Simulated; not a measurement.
# Thickness series of a Co/BN/Co junction

How fast does the current through Co/BN/Co fall with each added layer? Both electrodes are Co hcp(0001); the barrier is BN zinc blende(111) (whole bilayers). In the first transport cell, after relaxation, the nearest pair of electrode and barrier is Co–N at 1.96 Å, along the normal, at the lower face and Co–B at 2.44 Å, at a slant, at the upper one. All share a net of side 2.528 Å, which strains the lower electrode by +1.5 % and the barrier by -1.5 %, against typed lattice constants near PBE's. The first steps treat the bulk electrodes alone.

Calculated with an electronic-structure code; PBE DFT, plane waves, PAW files, in the first sound run; inputs show where later runs differ.

### Step 1. Set-up

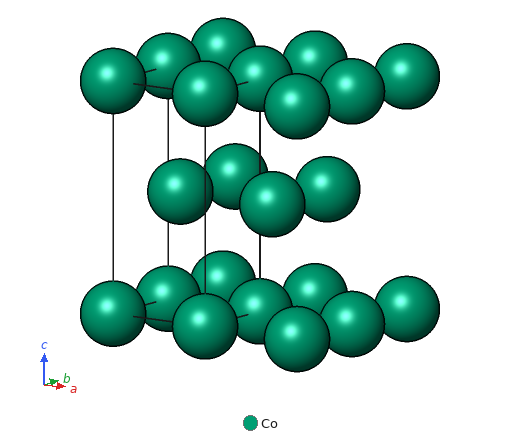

The starting structure, seen slightly off an axis (cobalt teal). 2×2×1 cells are drawn. Some periodic images of atoms are drawn too.

### Step 2. Layer spacing of the electrode

The electrode is held to the junction's net and relaxed along the normal; its spacing is used for the ideal lead layers.

File input.yaml:

```yaml
crystal:
  lattice:
    - [2.528, 0.0, 0.0]
    - [-1.264, 2.1893122208, 0.0]
    - [0.0, 0.0, 3.9869485944]
  atoms:
    - { symbol: Co, position: [0.0, 0.0, 0.0], spin: 1.7 }
    - { symbol: Co, position: [0.3333333333, 0.6666666667, 0.5], spin: 1.7 }
magnetization:
  spin_polarized: true
kpoints:
  mp_grid: { grid: [18, 18, 8] }
scf:
  occupations: { method: fermi_dirac, width: 0.1 }
  max_iter: 150
hamiltonian:
  xc: pbe
relax:
  f_tol: 0.01
  max_steps: 40
  cell: { fix: [a, b, angles] }
```

On the command line:

```sh
dft run input.yaml --threads 4 --pin off --max-ram 12288MiB --backend cpu --events-out ev --progress --plain --runs-dir out
```

Numbers of over 12 decimals in the logs are rounded to 6 here.

What it wrote:

```text
Engine: dft, aarch64-unknown-linux-gnu
Pseudopotentials: kind: paw
Pseudopotential: Co, paw, valence charge 17, recommended cutoff 420 eV (normal), Co.paw
Functional definition: PBE
  parameter kappa = 0.804
  parameter beta = 0.066725
  exchange = pbe_x(kappa = kappa, mu = beta*pi^2/3)
  correlation = pbe_c(beta = beta)
Crystal: 2 atoms, lattice volume = 22.066 Å³
Basis set: ecut = 420 eV, 439 PW (Γ), exchange–correlation on 36×36×54 points (8 copies of the dense FFT grid, shifted against one another)
Bands: 23, of which v1, the nominal top of the filled ones, is band 17 counted from 1 (16 counted from 0)
Symmetry: 24 space group operations
Space group: P63/mmc (ITA 194), of the structure as read, at distance tolerance 2.8e-5 Å
Magnetic group: BNS 194.263 (UNI 1493), of the structure as read, at distance tolerance 2.8e-5 Å
k-points: 185 of 2592
Non-local potential: Co, projectors of the file, l = 0: 3, l = 1: 2, l = 2: 3, l = 3: 1
PAW form: soft (Blöchl's): semilocal exchange-correlation on the pseudo side does not see the compensation charge
PAW one-centre angular grid: Co, 590 points (default); XC on 64 Gauss nodes
Initial density: superposition of atomic densities (chi_scale 0.1, normalization cell)
Starting moments: Σ|m| = 3.4 μB on 2 of 2 sites
Initial wavefunctions: pseudopotential atomic-orbital guess
Functional: x = pbe(κ = 0.804, μ = 0.219515), c = pbe(β = 0.066725)
SCF iter   1: F=—  HF=-10251.685576 eV  |F-HF|=—  |Δ(HF+E_count)|=         —  Δρ=9.93e-2 (↑3.34e-2 ↓9.93e-2)  dr2=2.23e0  dr2_m=2.25e-1  M=3.258 μB ∫|m|=3.395 μB  β_m=0.30  ethr=3.10e-3  ⟨swp⟩=4.9  Hψ=31150  notcnv=0
Mixer restart at iter 1: flushing history
preconditioner: auto → none  [metal: Δε(μ)=0.008 eV  Ē_g=8.937 eV  σ=0.100 eV  W_gap=0.02  n_scr=8 (ndim 8)  ℏωp=33.5 eV  f_vac=0.000  D(μ)=2.07/eV (n_scr^D=22)  sad-step TF]
SCF iter   2: F=—  HF=-10251.002125 eV  |F-HF|=—  |Δ(HF+E_count)|=   6.83e-1  Δρ=4.47e-2 (↑2.12e-2 ↓4.47e-2)  dr2=1.41e-1  dr2_m=2.06e-1  M=3.305 μB ∫|m|=3.484 μB  β_m=0.37  ethr=3.10e-3  ⟨swp⟩=2.6  Hψ=16150  notcnv=0  defer=37
SCF iter   3: F=—  HF=-10251.640542 eV  |F-HF|=—  |Δ(HF+E_count)|=         —  Δρ=3.15e-2 (↑3.15e-2 ↓2.13e-2)  dr2=1.12e-2  dr2_m=1.38e-1  M=3.364 μB ∫|m|=3.605 μB  β_m=0.37  ethr=4.14e-4  ⟨swp⟩=2.0  Hψ=10669  notcnv=0  defer=37
Mixer restart at iter 3: flushing history
SCF iter   4: F=—  HF=-10251.962788 eV  |F-HF|=—  |Δ(HF+E_count)|=   3.22e-1  Δρ=2.02e-2 (↑2.02e-2 ↓1.05e-2)  dr2=1.08e-2  dr2_m=4.73e-2  M=3.325 μB ∫|m|=3.593 μB  β_m=0.64  ethr=3.29e-5  ⟨swp⟩=2.4  Hψ=16688  notcnv=0  defer=37
SCF iter   5: F=—  HF=-10252.302605 eV  |F-HF|=—  |Δ(HF+E_count)|=   3.40e-1  Δρ=2.21e-3 (↑2.13e-3 ↓2.21e-3)  dr2=1.43e-3  dr2_m=5.16e-4  M=3.244 μB ∫|m|=3.568 μB  β_m=0.82  ethr=3.18e-5  ⟨swp⟩=2.0  Hψ=17555  notcnv=0  defer=37
SCF iter   6: F=—  HF=-10252.320609 eV  |F-HF|=—  |Δ(HF+E_count)|=   1.80e-2  Δρ=5.78e-3 (↑5.48e-3 ↓5.78e-3)  dr2=1.58e-2  dr2_m=5.06e-5  M=3.226 μB ∫|m|=3.562 μB  β_m=0.54  ethr=4.19e-6  ⟨swp⟩=2.0  Hψ=16730  notcnv=0  defer=37  recentre
SCF iter   7: F=—  HF=-10252.319034 eV  |F-HF|=—  |Δ(HF+E_count)|=   1.58e-3  Δρ=9.26e-4 (↑7.93e-4 ↓9.26e-4)  dr2=3.55e-4  dr2_m=3.08e-5  M=3.225 μB ∫|m|=3.562 μB  β_m=0.77  ethr=4.19e-6  ⟨swp⟩=2.0  Hψ=15565  notcnv=0  defer=37
SCF iter   8: F=—  HF=-10252.320704 eV  |F-HF|=—  |Δ(HF+E_count)|=   1.67e-3  Δρ=7.42e-4 (↑4.63e-4 ↓7.42e-4)  dr2=1.88e-4  dr2_m=8.77e-6  M=3.219 μB ∫|m|=3.559 μB  β_m=0.88  ethr=1.05e-6  ⟨swp⟩=2.0  Hψ=11872  notcnv=0  defer=37
SCF iter   9: F=—  HF=-10252.320862 eV  |F-HF|=—  |Δ(HF+E_count)|=   1.57e-4  Δρ=2.22e-5 (↑1.53e-5 ↓2.22e-5)  dr2=1.52e-7  dr2_m=4.23e-9  M=3.217 μB ∫|m|=3.558 μB  β_m=0.84  ethr=5.52e-7  ⟨swp⟩=2.1  Hψ=12140  notcnv=0  defer=37
SCF iter  10: F=—  HF=-10252.320862 eV  |F-HF|=—  |Δ(HF+E_count)|=   3.56e-7  Δρ=8.54e-6 (↑8.54e-6 ↓6.39e-6)  dr2=7.96e-9  dr2_m=8.47e-10  M=3.217 μB ∫|m|=3.558 μB  β_m=0.77  ethr=4.46e-10  ⟨swp⟩=2.3  Hψ=14845  notcnv=0  defer=37
SCF iter  11: F=-10252.320862 eV  HF=-10252.320862 eV  |F-HF|=1.69e-9  |Δ(HF+E_count)|=  1.51e-10  Δρ=3.61e-6 (↑3.61e-6 ↓3.30e-6)  dr2=2.40e-9  dr2_m=1.36e-10  M=3.217 μB ∫|m|=3.558 μB  ethr=2.34e-11  ⟨swp⟩=2.0  Hψ=23144  notcnv=0
SCF 1 converged in 11 iterations: F = -10252.320862 eV  dr2 = 2.40e-9
  greatest PAW one-centre occupation: 1.001 electrons in one spin orbital (limit 2), on the Co atom at site 1 (counted from 0), in its partial waves of l = 1
relax step   1: F+E_penalty+E_count = -10252.32086189 eV  Δ(F+E_penalty+E_count) = +0.000e0 eV  max|allowed force component| = 2.082e-17 eV/Å  Δτ_max = 0.0000 Å  P = -3.079 GPa  Ω = 22.066 Å³  fix = [a, b, alpha, beta, gamma]  reactions: a -5.512, b -5.512 GPa  (11 SCF iters, dr2 threshold 1.00e-7 eV, accepted)
Crystal: 2 atoms, lattice volume = 22.112 Å³
Initial density: handed on by an earlier stage of this run
Starting moments: Σ|m| = 3.4 μB on 2 of 2 sites; this step starts from the density that it was given
Initial wavefunctions: those handed on with the density
iter 1 solved again at ethr=2.14e-7 eV; its pass at ethr=3.10e-3 eV (dr2=7.28e-5 eV) is discarded
SCF iter   1: F=—  HF=-10252.321213 eV  |F-HF|=—  |Δ(HF+E_count)|=         —  Δρ=5.59e-4 (↑5.59e-4 ↓2.97e-4)  dr2=9.05e-5  dr2_m=7.36e-6  M=3.219 μB ∫|m|=3.562 μB  β_m=0.65  ethr=2.14e-7  ⟨swp⟩=2.0  Hψ=39964  notcnv=0
preconditioner: auto → none  [metal: Δε(μ)=0.019 eV  Ē_g=9.341 eV  σ=0.100 eV  W_gap=0.05  n_scr=2 (ndim 8)  ℏωp=33.5 eV  f_vac=0.000  D(μ)=1.80/eV (n_scr^D=22)]
SCF iter   2: F=—  HF=-10252.321210 eV  |F-HF|=—  |Δ(HF+E_count)|=   2.79e-6  Δρ=5.89e-4 (↑5.89e-4 ↓5.31e-4)  dr2=1.33e-4  dr2_m=5.12e-7  M=3.219 μB ∫|m|=3.562 μB  β_m=0.29  ethr=2.14e-7  ⟨swp⟩=2.0  Hψ=15139  notcnv=0
SCF iter   3: F=—  HF=-10252.321181 eV  |F-HF|=—  |Δ(HF+E_count)|=   2.91e-5  Δρ=1.61e-4 (↑5.88e-5 ↓1.61e-4)  dr2=2.52e-6  dr2_m=1.40e-6  M=3.219 μB ∫|m|=3.562 μB  β_m=0.65  ethr=2.14e-7  ⟨swp⟩=2.6  Hψ=14550  notcnv=0
SCF iter   4: F=—  HF=-10252.321200 eV  |F-HF|=—  |Δ(HF+E_count)|=   1.93e-5  Δρ=8.57e-5 (↑2.01e-5 ↓8.57e-5)  dr2=1.33e-6  dr2_m=3.53e-7  M=3.220 μB ∫|m|=3.563 μB  β_m=0.83  ethr=7.40e-9  ⟨swp⟩=2.0  Hψ=14916  notcnv=0
SCF iter   5: F=—  HF=-10252.321204 eV  |F-HF|=—  |Δ(HF+E_count)|=   4.19e-6  Δρ=1.05e-5 (↑1.02e-5 ↓1.05e-5)  dr2=9.48e-9  dr2_m=1.49e-8  M=3.221 μB ∫|m|=3.564 μB  β_m=0.88  ethr=3.91e-9  ⟨swp⟩=2.0  Hψ=14917  notcnv=0
SCF iter   6: F=-10252.321204 eV  HF=-10252.321204 eV  |F-HF|=2.48e-8  |Δ(HF+E_count)|=   1.24e-8  Δρ=8.65e-6 (↑8.65e-6 ↓7.44e-6)  dr2=3.09e-8  dr2_m=3.80e-10  M=3.221 μB ∫|m|=3.564 μB  ethr=2.79e-11  ⟨swp⟩=1.1  Hψ=24989  notcnv=0
SCF 2 converged in 6 iterations: F = -10252.321204 eV  dr2 = 3.09e-8
relax step   2: F+E_penalty+E_count = -10252.32120416 eV  Δ(F+E_penalty+E_count) = -3.423e-4 eV  max|allowed force component| = 2.776e-17 eV/Å  Δτ_max = 0.0000 Å  P = -3.511 GPa  Ω = 22.112 Å³  energy of the carried Pulay correction = -5.163e-5 eV  fix = [a, b, alpha, beta, gamma]  reactions: a -5.744, b -5.744 GPa  (6 SCF iters, dr2 threshold 2.00e-7 eV, accepted)
Crystal: 2 atoms, lattice volume = 22.165 Å³
iter 1 solved again at ethr=2.83e-7 eV; its pass at ethr=3.10e-3 eV (dr2=9.62e-5 eV) is discarded
SCF iter   1: F=—  HF=-10252.321316 eV  |F-HF|=—  |Δ(HF+E_count)|=         —  Δρ=6.43e-4 (↑6.43e-4 ↓3.42e-4)  dr2=1.20e-4  dr2_m=9.52e-6  M=3.224 μB ∫|m|=3.568 μB  β_m=0.65  ethr=2.83e-7  ⟨swp⟩=2.0  Hψ=39964  notcnv=0
preconditioner: auto → none  [metal: Δε(μ)=0.003 eV  Ē_g=9.325 eV  σ=0.100 eV  W_gap=0.01  n_scr=2 (ndim 8)  ℏωp=33.5 eV  f_vac=0.000  D(μ)=1.81/eV (n_scr^D=22)]
SCF iter   2: F=—  HF=-10252.321312 eV  |F-HF|=—  |Δ(HF+E_count)|=   4.06e-6  Δρ=6.74e-4 (↑6.74e-4 ↓6.08e-4)  dr2=1.75e-4  dr2_m=6.65e-7  M=3.223 μB ∫|m|=3.567 μB  β_m=0.29  ethr=2.83e-7  ⟨swp⟩=2.0  Hψ=15142  notcnv=0
SCF iter   3: F=—  HF=-10252.321274 eV  |F-HF|=—  |Δ(HF+E_count)|=   3.86e-5  Δρ=1.82e-4 (↑6.63e-5 ↓1.82e-4)  dr2=3.24e-6  dr2_m=1.79e-6  M=3.224 μB ∫|m|=3.568 μB  β_m=0.65  ethr=2.83e-7  ⟨swp⟩=2.6  Hψ=14531  notcnv=0
SCF iter   4: F=—  HF=-10252.321298 eV  |F-HF|=—  |Δ(HF+E_count)|=   2.43e-5  Δρ=9.65e-5 (↑2.28e-5 ↓9.65e-5)  dr2=1.65e-6  dr2_m=4.69e-7  M=3.225 μB ∫|m|=3.569 μB  β_m=0.83  ethr=9.53e-9  ⟨swp⟩=2.0  Hψ=14910  notcnv=0
SCF iter   5: F=—  HF=-10252.321303 eV  |F-HF|=—  |Δ(HF+E_count)|=   5.36e-6  Δρ=1.19e-5 (↑1.11e-5 ↓1.19e-5)  dr2=1.36e-8  dr2_m=1.69e-8  M=3.226 μB ∫|m|=3.569 μB  β_m=0.87  ethr=4.85e-9  ⟨swp⟩=2.0  Hψ=14917  notcnv=0
SCF iter   6: F=-10252.321303 eV  HF=-10252.321303 eV  |F-HF|=2.78e-8  |Δ(HF+E_count)|=   1.43e-8  Δρ=9.25e-6 (↑9.25e-6 ↓7.88e-6)  dr2=3.52e-8  dr2_m=5.47e-10  M=3.226 μB ∫|m|=3.569 μB  ethr=4.01e-11  ⟨swp⟩=1.1  Hψ=24932  notcnv=0
SCF 3 converged in 6 iterations: F = -10252.321303 eV  dr2 = 3.52e-8
relax step   3: F+E_penalty+E_count = -10252.32130339 eV  Δ(F+E_penalty+E_count) = -9.923e-5 eV  max|allowed force component| = 1.850e-17 eV/Å  Δτ_max = 0.0000 Å  P = -3.999 GPa  Ω = 22.165 Å³  energy of the carried Pulay correction = -1.105e-4 eV  fix = [a, b, alpha, beta, gamma]  reactions: a -6.005, b -6.005 GPa  (6 SCF iters, dr2 threshold 2.00e-7 eV, accepted)
Initial wavefunctions: pseudopotential atomic-orbital guess (no wavefunctions were taken with the density)
iter 1 solved again at ethr=5.46e-9 eV; its pass at ethr=3.10e-3 eV (dr2=1.86e-6 eV) is discarded
SCF iter   1: F=—  HF=-10252.321417 eV  |F-HF|=—  |Δ(HF+E_count)|=         —  Δρ=2.38e-5 (↑1.73e-5 ↓2.38e-5)  dr2=6.82e-8  dr2_m=1.18e-8  M=3.226 μB ∫|m|=3.569 μB  β_m=0.65  ethr=5.46e-9  ⟨swp⟩=3.8  Hψ=59112  notcnv=0
preconditioner: auto → none  [metal: Δε(μ)=0.013 eV  Ē_g=9.323 eV  σ=0.100 eV  W_gap=0.03  n_scr=2 (ndim 8)  ℏωp=33.5 eV  f_vac=0.000  D(μ)=1.81/eV (n_scr^D=22)]
SCF iter   2: F=—  HF=-10252.321417 eV  |F-HF|=—  |Δ(HF+E_count)|=   6.32e-9  Δρ=5.66e-6 (↑5.66e-6 ↓5.05e-6)  dr2=3.10e-9  dr2_m=2.64e-9  M=3.226 μB ∫|m|=3.569 μB  β_m=0.58  ethr=2.01e-10  ⟨swp⟩=1.9  Hψ=11938  notcnv=0
SCF iter   3: F=—  HF=-10252.321417 eV  |F-HF|=—  |Δ(HF+E_count)|=   2.47e-8  Δρ=5.54e-6 (↑5.54e-6 ↓3.65e-6)  dr2=6.64e-9  dr2_m=4.09e-10  M=3.226 μB ∫|m|=3.569 μB  β_m=0.49  ethr=9.12e-12  ⟨swp⟩=2.0  Hψ=15207  notcnv=0
SCF iter   4: F=—  HF=-10252.321417 eV  |F-HF|=—  |Δ(HF+E_count)|=   1.93e-9  Δρ=1.98e-6 (↑1.03e-6 ↓1.98e-6)  dr2=1.25e-9  dr2_m=1.20e-10  M=3.226 μB ∫|m|=3.569 μB  β_m=0.74  ethr=9.12e-12  ⟨swp⟩=2.0  Hψ=14910  notcnv=0
SCF iter   5: F=—  HF=-10252.321417 eV  |F-HF|=—  |Δ(HF+E_count)|=   6.75e-9  Δρ=1.20e-6 (↑3.07e-7 ↓1.20e-6)  dr2=2.63e-10  dr2_m=7.65e-11  M=3.226 μB ∫|m|=3.569 μB  β_m=0.87  ethr=3.68e-12  ⟨swp⟩=2.5  Hψ=14547  notcnv=0
SCF iter   6: F=—  HF=-10252.321417 eV  |F-HF|=—  |Δ(HF+E_count)|=   1.75e-9  Δρ=1.55e-7 (↑1.55e-7 ↓1.31e-7)  dr2=3.43e-13  dr2_m=3.97e-12  M=3.226 μB ∫|m|=3.569 μB  β_m=0.90  ethr=1.00e-12  ⟨swp⟩=2.0  Hψ=14924  notcnv=0
SCF iter   7: F=-10252.321417 eV  HF=-10252.321417 eV  |F-HF|=3.64e-12  |Δ(HF+E_count)|=  7.28e-12  Δρ=3.85e-8 (↑3.85e-8 ↓3.84e-8)  dr2=8.08e-13  dr2_m=1.19e-14  M=3.226 μB ∫|m|=3.569 μB  ethr=1.00e-12  ⟨swp⟩=3.9  Hψ=32898  notcnv=0
SCF 4 converged in 7 iterations: F = -10252.321417 eV  dr2 = 8.08e-13
relax step   4: F+E_penalty+E_count = -10252.32141738 eV  Δ(F+E_penalty+E_count) = -1.140e-4 eV  max|allowed force component| = 9.252e-18 eV/Å  Δτ_max = 0.0000 Å  P = -3.992 GPa  Ω = 22.165 Å³  fix = [a, b, alpha, beta, gamma]  reactions: a -6.002, b -6.002 GPa  stress off target by 2.75e-2 GPa on what of the cell is left free  SCF on the basis re-selected at this cell (its energy is not comparable with the rows above)  (7 SCF iters)
basis re-selected at this cell: Δ(F+E_penalty+E_count) = -1.140e-4 eV, ΔP = +0.007 GPa vs the last step (what re-selecting the basis moved, of the pressure what is left beyond the Pulay correction that the steps carried, after the strain that the cell walked since its last selection, with what the two solves' SCF thresholds leave and, on support functions, any second-order correction that the steps lacked; it is no m [...]
SCF converged after 7 iterations
Magnetization: 3.2258 μB (18.6129 up, 15.3871 down)
Absolute magnetization: 3.5705 μB (∫|ρ↑−ρ↓|, with the PAW one-centre terms)
Spin contamination: 0.0598 ħ² per cell (⟨S²⟩ above its minimum at these occupations)
Per-site moments (μB) at R_I (Å): [(1.692399, 1.022122), (1.692399, 1.022122)]
Free energy (F): -10252.321417 eV
Harris-Foulkes:  -10252.321417 eV  (|F-HF|=3.64e-12)
Internal energy: -10252.260116 eV  (E = F + TS)
E sigma→0 (E₀):  -10252.290766 eV
Entropy (-TS):   -0.061302 eV (-30.651 meV/atom)
Fermi energy:    18.224242 eV
--- Per-component energies (eV) ---
  E_band       = -502.758404
  E_kinetic    = 906.041630
  E_local      = -5727.028719  (includes V_loc(G=0)·N_el)
  E_nonlocal   = 908.487072
  E_hartree    = 2398.195007
  E_xc         = -317.543270
  E_vxc        = -409.735339  (∫ρ·V_xc dr)
  E_paw        = -3030.268459  (= ΣΔE_a)
  E_vpaw       = -976.913300  (= ΣTr[D̂ρ^β])
  E_aug_tail   = 0.000151  (compensation charges beyond the density's cutoff)
  E_ewald      = -5390.143527
  E_smearing   = -0.061302  (= −TS)
  E_closure    = 0.000000  (closes the sum)
  Σ components = -10252.321417   (vs F -10252.321417, Δ=0.00e0)
--- Forces (eV/Å), atoms counted from 1 ---
  atom   1  Co     0.00000000     0.00000000     0.00000000
  atom   2  Co     0.00000000    -0.00000000     0.00000000
  max |Σ_I F_I| component: 1.62e-17 eV/Å
--- Stress (GPa, compression-positive) ---
       -6.001716       0.000000       0.000000
        0.000000      -6.001716       0.000000
        0.000000       0.000000       0.027513
  P = ⅓ Tr σ = -3.9920 GPa (-39.920 kbar)
--- Relaxed structure (3 steps of the walk, 3 accepted, 1 SCFs on fresh bases) ---
  F+E_penalty+E_count = -10252.32141738 eV   max|allowed force component| = 9.252e-18 eV/Å   (the final SCF, on the basis selected at the relaxed cell)
  cell:  # Å, volume = 22.1649 Å³
    - [2.528000, 0, 0.0]
    - [-1.264000, 2.189312, 0.0]
    - [0.0, 0.0, 4.004793]
  atoms:
    - { symbol: Co, position: [9.251858539620026e-18, -5.0885221963063406e-17, 0.0] }
    - { symbol: Co, position: [0.333333, 0.666667, 0.5] }
```

It took 13 s on 4 threads of Arm Neoverse V1, shared host; peak memory 0.44 GiB; 45 s of CPU time.

Step by step:

```csv
step,energy less that of the first step (eV),largest force component (eV/Å),pressure (GPa),volume (Å³)
1,0.0000,0.0000,-3.08,22.07
2,-0.0003,0.0000,-3.51,22.11
3,-0.0004,0.0000,-4.00,22.16
4*,-0.0006,0.0000,-3.99,22.16
```

Relaxation steps marked * repeat the geometry before them on a plane-wave basis chosen anew for their cell, so energy and pressure can jump there.

Forces are held to the 24 operations that the run works with; a distortion that breaks them can't arise in this run.

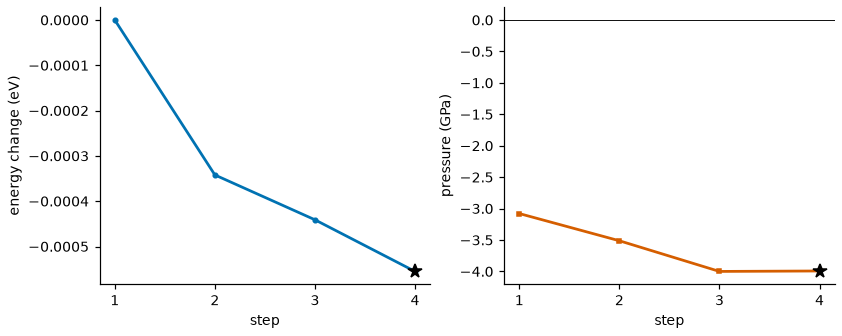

Energy and pressure along the relaxation. Stars mark steps on a basis chosen anew.

```csv
"conventional cell, symmetrised",before,after,change
a (Å),2.528,2.528,+0.0 %
b (Å),2.528,2.528,+0.0 %
c (Å),3.987,4.005,+0.4 %
volume (Å³/atom),11.03,11.08,+0.4 %
```

The relaxed structure:

```xyz
2
Lattice="2.5280 0.0000 0.0000 -1.2640 2.1893 0.0000 0.0000 0.0000 4.0048" Properties=species:S:1:pos:R:3 pbc="T T T"
Co    0.0000    0.0000    0.0000
Co    0.0000    1.4595    2.0024
```

This step gave:

```yaml
free_energy: -10252.3214 eV
fermi_energy: 18.22 eV
magnetization: 3.226 μB
absolute_magnetization: 3.571 μB
pressure: -3.992 GPa
```

(Part 1 of 9 ends here.)

[Logs are printed without paths, hosts, clocks, repeated set-up lines and the standing remarks that a program may print on its own settings, such as how far it seeks lower states.]

[Hosts, paths, dates, database ids (printed as entryN), source tags and the programs' standing remarks are cut or masked in the printed files.]
